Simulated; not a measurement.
# W: geometry relaxation (part 1 of 2)

W (4 atoms in the cell), computed with DFT r2SCAN, scalar-relativistic, plane waves, PAW, no spin polarisation.

The structure was made by swapping elements on the sites of another compound; it need not be a known phase. It belongs to a series of runs on one base structure; here: dhcp type (P6_3/mmc, No. 194). Figures and captions count atoms from 1; the log counts them from 0 in places.

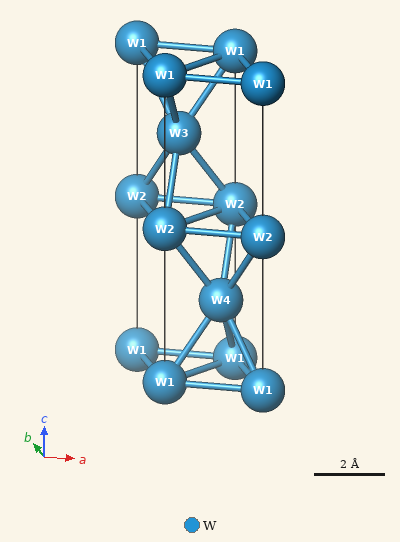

Figure 1. The starting structure (ball-and-stick view of the cell of the calculation, seen at an oblique angle; atoms are numbered from 1 in the order of the input). Near neighbours in the crystal (not all of them lie inside the picture): W has 12 W at 2.88 to 2.90 Å.

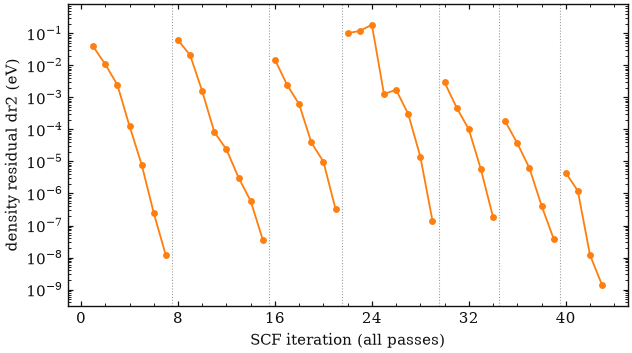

Figure 2. Convergence of the self-consistent field: density residual dr2 against the SCF iteration. The dotted lines part the SCF passes of the relaxation: geometry steps, rejected trials and re-solves on a re-selected basis. The 7 passes take 4 to 8 iterations each, 43 in all.

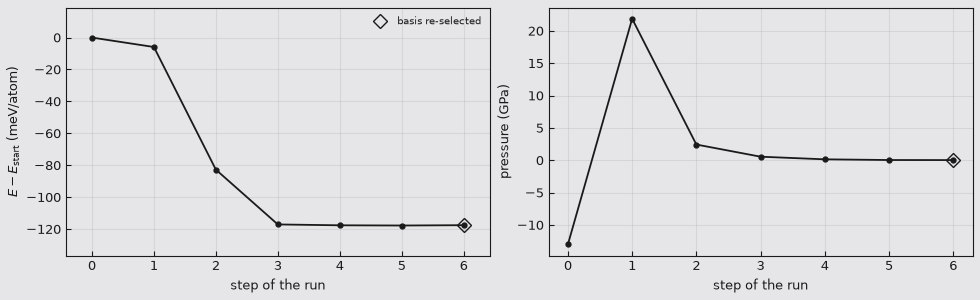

Figure 3. Progress of the relaxation, step by step (the first geometry is step 0 here and step 1 in the log).

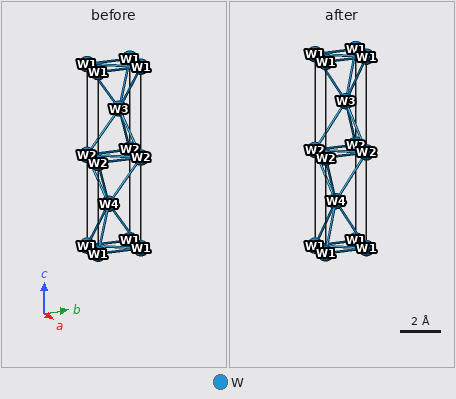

Figure 4. Before (left) and after (right) the relaxation, at one scale (ball-and-stick view of the cell of the calculation, seen slightly off an axis). The energy falls by 118 meV per atom in 5 geometry steps. All forces vanish by symmetry, so only the cell relaxes. Pressure: −12.98 GPa at the start and 0.03 GPa at the end. No atom moves by more than 0.005 Å relative to the cell. The drawn cell changes as follows: a = b 2.901 → 2.766 Å (−4.7 %), c 9.356 → 9.867 Å (+5.5 %); the volume changes by −4.1 %. Among the contacts that change: W1–W1 2.901 → 2.766 Å, W1–W3 2.877 → 2.938 Å. The space group stays P6_3/mmc (No. 194). A last SCF at the same geometry on a re-selected plane-wave basis shifts the energy by +0.2 meV per atom. (Atoms are counted from 1 in the order of the input.)

The input that produced these results follows, with the program's output.

## Input
```yaml
crystal:
  lattice:
    - [2.9009331593, 0.0, 0.0]
    - [-1.4504665796, 2.5122818107, 0.0]
    - [0.0, 0.0, 9.3560820043]
  atoms:
    - { symbol: W, position: [0.0, 0.0, 0.0] }
    - { symbol: W, position: [0.0, 0.0, 0.5] }
    - { symbol: W, position: [0.3333333333, 0.6666666667, 0.75] }
    - { symbol: W, position: [0.6666666667, 0.3333333333, 0.25] }
basis:
  ecutwfc: 500
kpoints:
  mp_grid: { grid: [6, 6, 2] }
hamiltonian:
  xc: r2scan
scf:
  occupations: { method: gaussian, width: 0.1 }
  lower_state_search: "off"
output:
  forces: true
  stress: true
  eigenvalues: true
relax:
  adjacent_minimum: "off"
  f_tol: 0.04
  max_steps: 70
  cell: { stress_tol: 0.4 }
```

## The program's output
```
Engine: dft, x86_64-unknown-linux-gnu
Pseudopotentials: kind: paw
Pseudopotential: W, paw, valence charge 14, recommended cutoff 500 eV (meta_gga), W.paw
Functional definition: r2SCAN
  parameter k0 = 0.174
  parameter k1 = 0.065
  parameter a1 = 4.9479
  exchange = r2scan_x(k0 = k0, k1 = k1, a1 = a1)
  correlation = r2scan_c
Crystal: 4 atoms, lattice volume = 68.187 Å³
Basis set: ecut = 500 eV, 1703 PW (Γ), exchange–correlation on 96×96×288 points (64 copies of the dense FFT grid, shifted against one another)
Bands: 34, of which v1, the nominal top of the filled ones, is band 28 counted from 1 (27 counted from 0)
Symmetry: 24 space group operations
Space group: P63/mmc (ITA 194), of the structure as read, at distance tolerance 4.1e-5 Å
k-points: 14 of 72
Non-local potential: W, projectors of the file, l = 0: 3, l = 1: 2, l = 2: 2, l = 3: 1
PAW form: soft (Blöchl's): semilocal exchange-correlation on the pseudo side does not see the compensation charge
PAW frozen core: W, regenerated for the run's functional (the file was generated under x = pbe(κ = 0.804, μ = 0.2195149727645171), c = pbe(β = 0.06672455060314922))
PAW one-centre angular grid: W, 590 points (default); XC on 160 Gauss nodes
Initial density: superposition of atomic densities (neutral atoms: chi_scale 0, normalization atom), corrected by the library's trained network
Initial wavefunctions: pseudopotential atomic-orbital guess
Functional: x = r2scan, c = r2scan; τ floored in thin density (d = 2e-4 eV/Å³)
SCF iter   1: F=-41586.445646 eV  HF=-41586.427178 eV  |F-HF|=1.85e-2  |Δ(HF+E_count)|=         —  Δρ=8.59e-3  dr2=3.92e-2  dr2_τ=1.51e-1  ethr=1.77e-3  ⟨swp⟩=4.9  Hψ=1934  notcnv=0
preconditioner: auto → Kerker (q_TF=auto, 2.640 Å⁻¹)  [metal: Δε(μ)=0.042 eV  Ē_g=4.716 eV  σ=0.100 eV  W_gap=0.23  n_scr=24 (ndim 8)  ℏωp=22.0 eV  f_vac=0.000  D(μ)=9.12/eV (n_scr^D=134)]
SCF iter   2: F=-41586.458688 eV  HF=-41586.460381 eV  |F-HF|=1.69e-3  |Δ(HF+E_count)|=   3.32e-2  Δρ=5.02e-3  dr2=1.08e-2  dr2_τ=8.39e-4  ethr=7.00e-5  ⟨swp⟩=2.2  Hψ=763  notcnv=0
SCF iter   3: F=-41586.459271 eV  HF=-41586.461060 eV  |F-HF|=1.79e-3  |Δ(HF+E_count)|=   6.80e-4  Δρ=1.35e-3  dr2=2.47e-3  dr2_τ=4.81e-4  ethr=1.94e-5  ⟨swp⟩=2.0  Hψ=687  notcnv=0
SCF iter   4: F=-41586.460877 eV  HF=-41586.460935 eV  |F-HF|=5.82e-5  |Δ(HF+E_count)|=   1.25e-4  Δρ=3.97e-4  dr2=1.28e-4  dr2_τ=1.21e-5  ethr=4.42e-6  ⟨swp⟩=2.2  Hψ=647  notcnv=0
SCF iter   5: F=-41586.460928 eV  HF=-41586.460930 eV  |F-HF|=2.12e-6  |Δ(HF+E_count)|=   4.99e-6  Δρ=1.09e-4  dr2=8.04e-6  dr2_τ=8.66e-7  ethr=2.29e-7  ⟨swp⟩=2.1  Hψ=678  notcnv=0
SCF iter   6: F=-41586.460918 eV  HF=-41586.460918 eV  |F-HF|=3.31e-9  |Δ(HF+E_count)|=   1.23e-5  Δρ=2.15e-5  dr2=2.46e-7  dr2_τ=1.78e-8  ethr=1.44e-8  ⟨swp⟩=2.2  Hψ=586  notcnv=0
SCF iter   7: F=-41586.460918 eV  HF=-41586.460918 eV  |F-HF|=8.73e-11  |Δ(HF+E_count)|=   1.99e-8  Δρ=4.29e-6  dr2=1.16e-8  dr2_τ=7.06e-10  ethr=1.79e-10  ⟨swp⟩=7.2  Hψ=1774  notcnv=0
SCF 1 converged in 7 iterations: F = -41586.460918 eV  dr2 = 1.16e-8
  greatest PAW one-centre occupation: 0.999 electrons in one spin orbital (limit 2), on the W atom at site 3 (counted from 0), in its partial waves of l = 0
relax step   1: F+E_penalty+E_count = -41586.46091798 eV  Δ(F+E_penalty+E_count) = +0.000e0 eV  max|allowed force component| = 2.082e-17 eV/Å  Δτ_max = 0.0000 Å  P = -12.982 GPa  Ω = 68.187 Å³  (7 SCF iters, dr2 threshold 1.00e-7 eV, accepted)
Crystal: 4 atoms, lattice volume = 60.808 Å³
Basis set: ecut = 500 eV, 1497 PW (Γ), exchange–correlation on 96×96×288 points (64 copies of the dense FFT grid, shifted against one another)
Initial density: handed on by an earlier stage of this run
Initial wavefunctions: those handed on with the density
iter 1 solved again at ethr=1.11e-4 eV; its pass at ethr=3.10e-3 eV (dr2=6.22e-2 eV) is discarded
SCF iter   1: F=-41586.432601 eV  HF=-41585.696812 eV  |F-HF|=7.36e-1  |Δ(HF+E_count)|=         —  Δρ=1.11e-2  dr2=6.20e-2  dr2_τ=1.07e0  ethr=1.11e-4  ⟨swp⟩=1.0  Hψ=2846  notcnv=0
preconditioner: auto → Kerker (q_TF=auto, 2.691 Å⁻¹)  [metal: Δε(μ)=0.040 eV  Ē_g=5.329 eV  σ=0.100 eV  W_gap=0.22  n_scr=12 (ndim 8)  ℏωp=23.3 eV  f_vac=0.000  D(μ)=5.24/eV (n_scr^D=64)]
SCF iter   2: F=-41586.479552 eV  HF=-41586.481780 eV  |F-HF|=2.23e-3  |Δ(HF+E_count)|=   7.85e-1  Δρ=7.03e-3  dr2=2.10e-2  dr2_τ=1.41e-3  ethr=1.11e-4  ⟨swp⟩=2.0  Hψ=976  notcnv=0
SCF iter   3: F=-41586.484255 eV  HF=-41586.484317 eV  |F-HF|=6.14e-5  |Δ(HF+E_count)|=   2.54e-3  Δρ=1.74e-3  dr2=1.57e-3  dr2_τ=5.71e-4  ethr=3.76e-5  ⟨swp⟩=2.1  Hψ=709  notcnv=0
SCF iter   4: F=-41586.484537 eV  HF=-41586.484505 eV  |F-HF|=3.18e-5  |Δ(HF+E_count)|=   1.89e-4  Δρ=5.06e-4  dr2=8.24e-5  dr2_τ=1.55e-5  ethr=2.81e-6  ⟨swp⟩=2.2  Hψ=793  notcnv=0
SCF iter   5: F=-41586.484545 eV  HF=-41586.484552 eV  |F-HF|=6.48e-6  |Δ(HF+E_count)|=   4.64e-5  Δρ=1.97e-4  dr2=2.38e-5  dr2_τ=3.64e-6  ethr=1.47e-7  ⟨swp⟩=2.4  Hψ=728  notcnv=0
SCF iter   6: F=-41586.484556 eV  HF=-41586.484555 eV  |F-HF|=4.40e-7  |Δ(HF+E_count)|=   3.59e-6  Δρ=8.48e-5  dr2=3.12e-6  dr2_τ=3.39e-7  ethr=4.24e-8  ⟨swp⟩=2.1  Hψ=591  notcnv=0
SCF iter   7: F=-41586.484556 eV  HF=-41586.484556 eV  |F-HF|=1.63e-7  |Δ(HF+E_count)|=   7.69e-7  Δρ=3.85e-5  dr2=5.81e-7  dr2_τ=1.02e-7  ethr=5.57e-9  ⟨swp⟩=2.4  Hψ=793  notcnv=0
SCF iter   8: F=-41586.484556 eV  HF=-41586.484556 eV  |F-HF|=7.02e-9  |Δ(HF+E_count)|=   2.67e-7  Δρ=9.39e-6  dr2=3.58e-8  dr2_τ=4.44e-9  ethr=7.14e-10  ⟨swp⟩=6.0  Hψ=1725  notcnv=0
SCF 2 converged in 8 iterations: F = -41586.484556 eV  dr2 = 3.58e-8
  greatest PAW one-centre occupation: 0.999 electrons in one spin orbital (limit 2), on the W atom at site 1 (counted from 0), in its partial waves of l = 0
relax step   2: F+E_penalty+E_count = -41586.48455640 eV  Δ(F+E_penalty+E_count) = -2.364e-2 eV  max|allowed force component| = 8.674e-18 eV/Å  Δτ_max = 0.0000 Å  P = +21.871 GPa  Ω = 60.808 Å³  energy of the carried Pulay correction = +4.300e-3 eV  (8 SCF iters, dr2 threshold 4.00e-7 eV, accepted)
Crystal: 4 atoms, lattice volume = 64.477 Å³
Basis set: ecut = 500 eV, 1631 PW (Γ), exchange–correlation on 96×96×288 points (64 copies of the dense FFT grid, shifted against one another)
iter 1 solved again at ethr=2.73e-5 eV; its pass at ethr=3.10e-3 eV (dr2=1.53e-2 eV) is discarded
SCF iter   1: F=-41586.776797 eV  HF=-41586.484790 eV  |F-HF|=2.92e-1  |Δ(HF+E_count)|=         —  Δρ=5.00e-3  dr2=1.53e-2  dr2_τ=2.94e-1  ethr=2.73e-5  ⟨swp⟩=1.1  Hψ=2830  notcnv=0
preconditioner: auto → Kerker (q_TF=auto, 2.665 Å⁻¹)  [metal: Δε(μ)=0.073 eV  Ē_g=5.031 eV  σ=0.100 eV  W_gap=0.39  n_scr=14 (ndim 8)  ℏωp=22.7 eV  f_vac=0.000  D(μ)=4.88/eV (n_scr^D=52)]
SCF iter   2: F=-41586.791243 eV  HF=-41586.791603 eV  |F-HF|=3.61e-4  |Δ(HF+E_count)|=   3.07e-1  Δρ=2.41e-3  dr2=2.47e-3  dr2_τ=4.15e-4  ethr=2.73e-5  ⟨swp⟩=2.0  Hψ=991  notcnv=0
SCF iter   3: F=-41586.791595 eV  HF=-41586.791929 eV  |F-HF|=3.35e-4  |Δ(HF+E_count)|=   3.26e-4  Δρ=9.21e-4  dr2=6.15e-4  dr2_τ=1.51e-4  ethr=4.41e-6  ⟨swp⟩=2.1  Hψ=723  notcnv=0
SCF iter   4: F=-41586.791880 eV  HF=-41586.791888 eV  |F-HF|=7.80e-6  |Δ(HF+E_count)|=   4.15e-5  Δρ=2.67e-4  dr2=3.95e-5  dr2_τ=8.68e-6  ethr=1.10e-6  ⟨swp⟩=2.3  Hψ=681  notcnv=0
SCF iter   5: F=-41586.791882 eV  HF=-41586.791886 eV  |F-HF|=3.59e-6  |Δ(HF+E_count)|=   1.88e-6  Δρ=1.16e-4  dr2=9.90e-6  dr2_τ=6.69e-7  ethr=7.05e-8  ⟨swp⟩=2.1  Hψ=627  notcnv=0
SCF iter   6: F=-41586.791886 eV  HF=-41586.791886 eV  |F-HF|=4.83e-8  |Δ(HF+E_count)|=   1.10e-7  Δρ=2.53e-5  dr2=3.30e-7  dr2_τ=2.55e-8  ethr=7.14e-10  ⟨swp⟩=4.8  Hψ=2108  notcnv=0
SCF 3 converged in 6 iterations: F = -41586.791886 eV  dr2 = 3.30e-7
  greatest PAW one-centre occupation: 0.999 electrons in one spin orbital (limit 2), on the W atom at site 0 (counted from 0), in its partial waves of l = 0
relax step   3: F+E_penalty+E_count = -41586.79188624 eV  Δ(F+E_penalty+E_count) = -3.073e-1 eV  max|allowed force component| = 1.850e-17 eV/Å  Δτ_max = 0.0000 Å  P = +2.436 GPa  Ω = 64.477 Å³  energy of the carried Pulay correction = +2.129e-3 eV  (6 SCF iters, dr2 threshold 4.00e-7 eV, accepted)
Crystal: 4 atoms, lattice volume = 65.190 Å³
Basis set: ecut = 500 eV, 1643 PW (Γ), exchange–correlation on 96×96×288 points (64 copies of the dense FFT grid, shifted against one another)
iter 1 solved again at ethr=1.79e-4 eV; its pass at ethr=3.10e-3 eV (dr2=1.00e-1 eV) is discarded
```

Run time: the r2SCAN cell relaxation behind this (4 atoms in its input) took 26 s of wall time on one thread (processor not recorded). The program was a development build.
